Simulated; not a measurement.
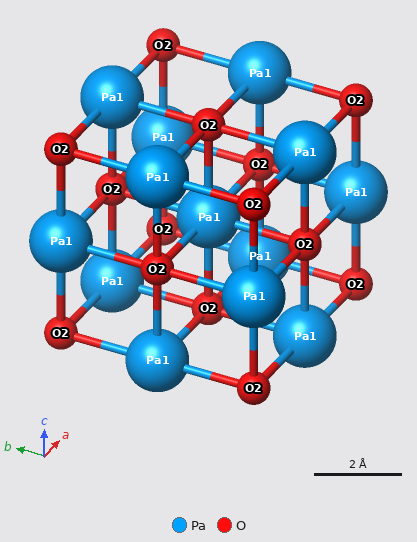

The structure as given in the input (ball-and-stick view of the cell 4 times as large as that of the calculation, set on its symmetry axes, seen at an oblique angle; atoms are numbered from 1 in the order of the input).

## PaO: single-point calculation (part 1 of 2)

The run: single-point calculation of PaO (Fm-3m, 2 atoms in the cell). Method and program: DFT PBE+U, scalar-relativistic, plane waves, PAW, Ueff = 3 eV on Pa f, spin-polarised.

It belongs to a series of runs on one base structure; here: coarse mesh, to find the state of the open shells. Figures and captions count atoms from 1; the log counts them from 0 in places.

## What the program printed
```
Pa: projections on atomic orbitals take those of the free atom [Xe 4f14 5d10] 5f2 6s2 6p6 6d1 7s2, of charge +0.00 (hamiltonian.pseudopotentials.projection_atoms); the dataset's partial waves leave at most 6.5e-5 of an orbital's norm unspanned inside its sphere
O: projections on atomic orbitals take those of the free atom [He] 2s2 2p4, of charge +0.00 (hamiltonian.pseudopotentials.projection_atoms); the dataset's partial waves leave at most 1.9e-8 of an orbital's norm unspanned inside its sphere
band count auto-derived: 19, from the close of a first SCF at 15 (N_el = 19.0; filled up to band 10; 15 by the electrons, moments and atoms)
Engine: dft, x86_64-unknown-linux-gnu
Pseudopotentials: kind: paw
Pseudopotential: Pa, paw, valence charge 13, recommended cutoff 420 eV (normal), Pa.paw
Pseudopotential: O, paw, valence charge 6, recommended cutoff 420 eV (normal), O.paw
Functional definition: PBE
  parameter kappa = 0.804
  parameter beta = 0.06672455060314922
  exchange = pbe_x(kappa = kappa, mu = beta*pi^2/3)
  correlation = pbe_c(beta = beta)
Crystal: 2 atoms, lattice volume = 32.623 Å³
Basis set: ecut = 420 eV, 609 PW (Γ), exchange–correlation on 48×48×48 points (8 copies of the dense FFT grid, shifted against one another)
Bands: 15, of which v1, the nominal top of the filled ones, is band 10 counted from 1 (9 counted from 0)
Symmetry: 48 space group operations
Space group: Fm-3m (ITA 225), of the structure as read, at distance tolerance 3.2e-5 Å
Magnetic group: BNS 225.116 (UNI 1618), of the structure as read, at distance tolerance 3.2e-5 Å
k-points: 10 of 125
Non-local potential: Pa, projectors of the file, l = 0: 3, l = 1: 2, l = 2: 2, l = 3: 3
Non-local potential: O, projectors of the file, l = 0: 2, l = 1: 2, l = 2: 1
PAW form: soft (Blöchl's): semilocal exchange-correlation on the pseudo side does not see the compensation charge
PAW one-centre angular grid: Pa, 590 points (default); XC on 64 Gauss nodes
PAW one-centre angular grid: O, 110 points (default); XC on 64 Gauss nodes
Initial density: superposition of atomic densities (chi_scale 0.1, normalization cell, long waves kept (reshape's long-wave potential 0.00 eV rms))
Starting moments: Σ|m| = 2 μB on 1 of 2 sites
Initial wavefunctions: pseudopotential atomic-orbital guess
Functional: x = pbe(κ = 0.804, μ = 0.2195149727645171), c = pbe(β = 0.06672455060314922)
SCF iter   1: F=—  HF=-14215.547807 eV  |F-HF|=—  |Δ(HF+E_count)|=         —  Δρ=5.90e-2 (↑5.90e-2 ↓5.18e-2)  dr2=3.10e0  dr2_m=1.63e-1  M=1.512 μB ∫|m|=1.658 μB  β_m=0.30  ethr=3.10e-3  ⟨swp⟩=5.0  Hψ=1351  notcnv=0
preconditioner: auto → Kerker (q_TF=auto, 2.493 Å⁻¹)  [metal: Δε(μ)=0.011 eV  Ē_g=12.427 eV  σ=0.050 eV  W_gap=0.12  n_scr=14 (ndim 8)  ℏωp=26.8 eV  f_vac=0.000  D(μ)=5.67/eV (n_scr^D=112)]
spin=Collinear: Kerker preconditioning applied to the charge; magnetization (m = ρ↑ − ρ↓) channel mixes plain (no charge-response kernel on spin).
SCF iter   2: F=—  HF=-14215.106782 eV  |F-HF|=—  |Δ(HF+E_count)|=   4.41e-1  Δρ=2.29e-2 (↑1.84e-2 ↓2.29e-2)  dr2=2.32e-1  dr2_m=6.47e-2  M=1.512 μB ∫|m|=1.607 μB  β_m=0.30  ethr=3.10e-3  ⟨swp⟩=2.0  Hψ=659  notcnv=0  defer=17
preconditioner: auto → none  [insulator: Δε(μ)=0.061 eV  Ē_g=12.881 eV  σ=0.050 eV  W_gap=0.61  n_scr=14 (ndim 8)  ℏωp=26.8 eV  f_vac=0.000  D(μ)=3.77/eV (n_scr^D=58)  ε∞_Penn≈5.3]
SCF iter   3: F=—  HF=-14215.146298 eV  |F-HF|=—  |Δ(HF+E_count)|=   3.95e-2  Δρ=1.43e-2 (↑8.92e-3 ↓1.43e-2)  dr2=1.88e-2  dr2_m=3.20e-2  M=1.502 μB ∫|m|=1.582 μB  β_m=0.30  ethr=1.22e-3  ⟨swp⟩=2.0  Hψ=526  notcnv=0  defer=16
SCF iter   4: F=—  HF=-14215.198522 eV  |F-HF|=—  |Δ(HF+E_count)|=   5.22e-2  Δρ=8.07e-3 (↑7.46e-3 ↓8.07e-3)  dr2=1.65e-3  dr2_m=1.76e-2  M=1.491 μB ∫|m|=1.565 μB  β_m=0.30  ethr=9.91e-5  ⟨swp⟩=2.4  Hψ=523  notcnv=0  defer=16
SCF iter   5: F=—  HF=-14215.217806 eV  |F-HF|=—  |Δ(HF+E_count)|=   1.93e-2  Δρ=5.75e-3 (↑5.75e-3 ↓5.48e-3)  dr2=1.65e-4  dr2_m=9.31e-3  M=1.498 μB ∫|m|=1.568 μB  β_m=1.00  ethr=8.68e-6  ⟨swp⟩=2.3  Hψ=517  notcnv=0  defer=16
SCF iter   6: F=—  HF=-14215.233541 eV  |F-HF|=—  |Δ(HF+E_count)|=   1.57e-2  Δρ=1.01e-3 (↑1.01e-3 ↓5.51e-4)  dr2=7.14e-5  dr2_m=1.29e-4  M=1.493 μB ∫|m|=1.559 μB  β_m=0.30  ethr=8.71e-7  ⟨swp⟩=3.2  Hψ=750  notcnv=0  defer=16
SCF iter   7: F=—  HF=-14215.239184 eV  |F-HF|=—  |Δ(HF+E_count)|=   5.64e-3  Δρ=8.16e-4 (↑8.16e-4 ↓4.96e-4)  dr2=7.01e-5  dr2_m=1.06e-4  M=1.502 μB ∫|m|=1.565 μB  β_m=1.00  ethr=3.76e-7  ⟨swp⟩=2.7  Hψ=490  notcnv=0  defer=16
SCF iter   8: F=—  HF=-14215.242989 eV  |F-HF|=—  |Δ(HF+E_count)|=   3.80e-3  Δρ=6.88e-4 (↑6.88e-4 ↓2.17e-4)  dr2=1.29e-4  dr2_m=2.80e-5  M=1.508 μB ∫|m|=1.569 μB  β_m=1.00  ethr=3.69e-7  ⟨swp⟩=2.0  Hψ=491  notcnv=0  defer=16
SCF iter   9: F=—  HF=-14215.245524 eV  |F-HF|=—  |Δ(HF+E_count)|=   2.54e-3  Δρ=1.46e-3 (↑1.46e-3 ↓7.36e-4)  dr2=9.96e-4  dr2_m=4.81e-5  M=1.511 μB ∫|m|=1.572 μB  β_m=1.00  ethr=3.69e-7  ⟨swp⟩=2.0  Hψ=481  notcnv=0  defer=16
SCF iter  10: F=—  HF=-14215.247082 eV  |F-HF|=—  |Δ(HF+E_count)|=   1.56e-3  Δρ=7.40e-4 (↑7.40e-4 ↓4.41e-4)  dr2=3.60e-4  dr2_m=8.61e-6  M=1.512 μB ∫|m|=1.572 μB  β_m=1.00  ethr=3.69e-7  ⟨swp⟩=2.0  Hψ=501  notcnv=0  defer=16
SCF iter  11: F=—  HF=-14215.248123 eV  |F-HF|=—  |Δ(HF+E_count)|=   1.04e-3  Δρ=6.70e-4 (↑6.70e-4 ↓3.81e-4)  dr2=2.74e-4  dr2_m=7.14e-6  M=1.512 μB ∫|m|=1.572 μB  β_m=1.00  ethr=3.69e-7  ⟨swp⟩=2.0  Hψ=385  notcnv=0  defer=16
SCF iter  12: F=—  HF=-14215.248759 eV  |F-HF|=—  |Δ(HF+E_count)|=   6.36e-4  Δρ=3.07e-4 (↑3.07e-4 ↓1.63e-4)  dr2=4.62e-5  dr2_m=6.18e-6  M=1.512 μB ∫|m|=1.570 μB  β_m=0.30  ethr=3.69e-7  ⟨swp⟩=2.0  Hψ=536  notcnv=0  defer=16
SCF iter  13: F=—  HF=-14215.249178 eV  |F-HF|=—  |Δ(HF+E_count)|=   4.19e-4  Δρ=1.03e-4 (↑1.03e-4 ↓6.81e-5)  dr2=4.98e-7  dr2_m=2.09e-6  M=1.512 μB ∫|m|=1.571 μB  β_m=0.30  ethr=2.43e-7  ⟨swp⟩=2.2  Hψ=392  notcnv=0  defer=16
Mixer restart at iter 13: flushing history
spin-set hold released at iteration 13 (site moments contracting): the magnetisation degrees of freedom join the quasi-Newton model from the next iteration; the mixer history was flushed
SCF iter  14: F=—  HF=-14215.249454 eV  |F-HF|=—  |Δ(HF+E_count)|=   2.77e-4  Δρ=1.61e-4 (↑1.61e-4 ↓5.35e-5)  dr2=4.40e-6  dr2_m=2.92e-6  M=1.512 μB ∫|m|=1.571 μB  β_m=0.53  ethr=2.62e-9  ⟨swp⟩=2.2  Hψ=466  notcnv=0  defer=16
SCF iter  15: F=—  HF=-14215.249943 eV  |F-HF|=—  |Δ(HF+E_count)|=   4.89e-4  Δρ=2.23e-4 (↑2.23e-4 ↓1.25e-4)  dr2=4.35e-5  dr2_m=1.43e-6  M=1.512 μB ∫|m|=1.570 μB  β_m=0.52  ethr=2.62e-9  ⟨swp⟩=3.2  Hψ=669  notcnv=0  defer=16
SCF iter  16: F=—  HF=-14215.249963 eV  |F-HF|=—  |Δ(HF+E_count)|=   1.96e-5  Δρ=1.89e-4 (↑1.89e-4 ↓9.94e-5)  dr2=1.86e-5  dr2_m=2.04e-6  M=1.512 μB ∫|m|=1.571 μB  β_m=0.48  ethr=2.62e-9  ⟨swp⟩=3.1  Hψ=584  notcnv=0  defer=17
SCF iter  17: F=—  HF=-14215.249962 eV  |F-HF|=—  |Δ(HF+E_count)|=   7.95e-7  Δρ=8.79e-5 (↑8.79e-5 ↓1.28e-5)  dr2=1.51e-6  dr2_m=7.14e-7  M=1.512 μB ∫|m|=1.571 μB  β_m=0.53  ethr=2.62e-9  ⟨swp⟩=2.7  Hψ=498  notcnv=0  defer=17
SCF iter  18: F=-14215.249963 eV  HF=-14215.249963 eV  |F-HF|=1.52e-8  |Δ(HF+E_count)|=   9.53e-7  Δρ=2.14e-5 (↑2.14e-5 ↓7.59e-6)  dr2=8.81e-8  dr2_m=5.73e-8  M=1.512 μB ∫|m|=1.571 μB  ethr=5.26e-10  ⟨swp⟩=5.7  Hψ=1427  notcnv=0
SCF 1, on 15 bands, converged in 18 iterations: F = -14215.249963 eV; the run's SCF on all bands comes behind
  greatest PAW one-centre occupation: 0.984 electrons in one spin orbital (limit 2), on the Pa atom at site 0 (counted from 0), in its partial waves of l = 0
The result of the SCF on 15 bands, without a stress, told ahead of the SCF on all bands, whose result is the run's:
SCF converged after 18 iterations
Magnetization: 1.5120 μB (10.2560 up, 8.7440 down)
Absolute magnetization: 1.5706 μB (∫|ρ↑−ρ↓|, with the PAW one-centre terms)
Spin contamination: 0.0088 ħ² per cell (⟨S²⟩ above its minimum at these occupations)
Per-site moments (μB) at R_I (Å): [(0.9544120092105538, 1.0461409772962502), (-0.0022373865555220763, 1.0461409772962502)]
Free energy (F): -14215.249963 eV
Harris-Foulkes:  -14215.249963 eV  (|F-HF|=1.52e-8)
Internal energy: -14215.246126 eV  (E = F + TS)
E sigma→0 (E₀):  -14215.248044 eV
Entropy (-TS):   -0.003838 eV (-1.919 meV/atom)
Fermi energy:    18.667223 eV
--- Per-component energies (eV) ---
  E_band       = 71.812522
  E_kinetic    = 423.116212
  E_local      = -571.301135  (includes V_loc(G=0)·N_el)
  E_nonlocal   = 240.109395
  E_hartree    = 194.502321
  E_xc         = -308.630743
  E_vxc        = -272.235417  (∫ρ·V_xc dr)
  E_hubbard    = 1.999620  (on-site DFT+U / exact-exchange correction)
  E_vhub       = 1.422243  (the Hubbard potential's part of the band-sum identity)
  E_paw        = -12619.583923  (= ΣΔE_a)
  E_vpaw       = -138.303669  (= ΣTr[D̂ρ^β])
  E_aug_tail   = 0.002426  (compensation charges beyond the density's cutoff)
  E_ewald      = -1575.460301
  E_smearing   = -0.003838  (= −TS)
  E_closure    = -0.000000  (closes the sum)
  Σ components = -14215.249963   (vs F -14215.249963, Δ=0.00e0)
--- Forces (eV/Å), atoms counted from 1 ---
  atom   1  Pa     0.00000000     0.00000000    -0.00000000
  atom   2  O     -0.00000000     0.00000000    -0.00000000
  max |Σ_I F_I| component: 8.02e-30 eV/Å
--- Band table (eV; the first three rows and the last of 20) ---
  k-point 0 ↑: bands = ["-24.5094", "-1.8928", "-0.1960", "-0.1960", "-0.1960", "12.8992", "12.8992", "12.8992", "16.8616", "18.2836", "18.2836", "18.2836", "18.3463", "19.7391", "19.7391"]
  k-point 1 ↑: bands = ["-24.4464", "-2.9458", "-0.2605", "-0.2605", "0.5503", "11.8399", "12.3679", "12.3679", "17.3587", "18.4056", "18.4056", "18.9486", "19.7546", "19.8774", "20.0240"]
  k-point 2 ↑: bands = ["-24.3420", "-4.0244", "-0.3602", "-0.3602", "1.1506", "10.6971", "11.6608", "11.6608", "18.2174", "18.5084", "18.5084", "19.7548", "19.7798", "20.2081", "20.2081"]
  k-point 9 ↓: bands = ["-23.6356", "-3.0580", "-0.7720", "-0.6806", "0.8750", "11.8037", "13.0328", "13.4109", "17.6044", "19.3237", "20.4140", "20.4350", "20.7960", "20.8592", "21.0064"]
Of that result alone: the search or the solves at the SCF's close seem to have found levels that the self-consistency loop had missed (the run counts 2). By its estimate they hold under 1e-12 electrons; where the run keeps them, the occupations were computed again with them
Bands: 19, of which v1, the nominal top of the filled ones, is band 10 counted from 1 (9 counted from 0)
Initial density: handed on by an earlier stage of this run
Starting moments: Σ|m| = 2 μB on 1 of 2 sites; this step starts from the density that it was given
iter 1 solved again at ethr=7.55e-9 eV; its pass at ethr=3.10e-3 eV (dr2=1.44e-6 eV) is discarded
SCF iter   1: F=—  HF=-14215.249963 eV  |F-HF|=—  |Δ(HF+E_count)|=         —  Δρ=2.18e-5 (↑2.18e-5 ↓7.69e-6)  dr2=9.33e-8  dr2_m=5.84e-8  M=1.512 μB ∫|m|=1.571 μB  β_m=0.30  ethr=7.55e-9  ⟨swp⟩=4.1  Hψ=2921  notcnv=0
preconditioner: auto → none  [insulator: Δε(μ)=0.050 eV  Ē_g=13.959 eV  σ=0.050 eV  W_gap=0.51  n_scr=14 (ndim 8)  ℏωp=26.8 eV  f_vac=0.000  D(μ)=3.07/eV (n_scr^D=50)  ε∞_Penn≈4.7]
iter 2 did not close the SCF: its close was put off for a magnetic moment that had not settled (scf_convergence_deferred on its scf_iter line)
SCF iter   2: F=-14215.249963 eV  HF=-14215.249963 eV  |F-HF|=3.05e-8  |Δ(HF+E_count)|=   1.63e-7  Δρ=1.12e-5 (↑1.12e-5 ↓7.96e-6)  dr2=1.34e-8  dr2_m=2.26e-8  M=1.512 μB ∫|m|=1.571 μB  β_m=0.36  ethr=4.91e-10  ⟨swp⟩=5.8  Hψ=1441  notcnv=0
iter 3 did not close the SCF: its close was put off for a magnetic moment that had not settled (scf_convergence_deferred on its scf_iter line)
SCF iter   3: F=-14215.249963 eV  HF=-14215.249963 eV  |F-HF|=1.37e-8  |Δ(HF+E_count)|=   2.47e-8  Δρ=9.81e-6 (↑9.81e-6 ↓4.87e-6)  dr2=1.33e-8  dr2_m=1.40e-8  M=1.512 μB ∫|m|=1.571 μB  β_m=0.50  ethr=7.07e-11  ⟨swp⟩=2.0  Hψ=1059  notcnv=0
SCF iter   4: F=-14215.249963 eV  HF=-14215.249963 eV  |F-HF|=1.45e-9  |Δ(HF+E_count)|=   2.68e-8  Δρ=2.53e-6 (↑2.53e-6 ↓1.03e-6)  dr2=9.47e-10  dr2_m=8.50e-10  M=1.512 μB ∫|m|=1.571 μB  ethr=7.01e-11  ⟨swp⟩=1.9  Hψ=1114  notcnv=0
SCF 2 converged in 4 iterations: F = -14215.249963 eV  dr2 = 9.47e-10
Symmetry: 16 space group operations
k-points: 18 of 125
Initial density: read from a saved state, or passed on in memory by an earlier SCF of this step, an earlier step, the calling program or the single point that the run made first
```

Cost: the PBE+U single point behind this (2 atoms in its input) needed 47 s (wall time) on 4 threads (processor not recorded). The program was a development build.
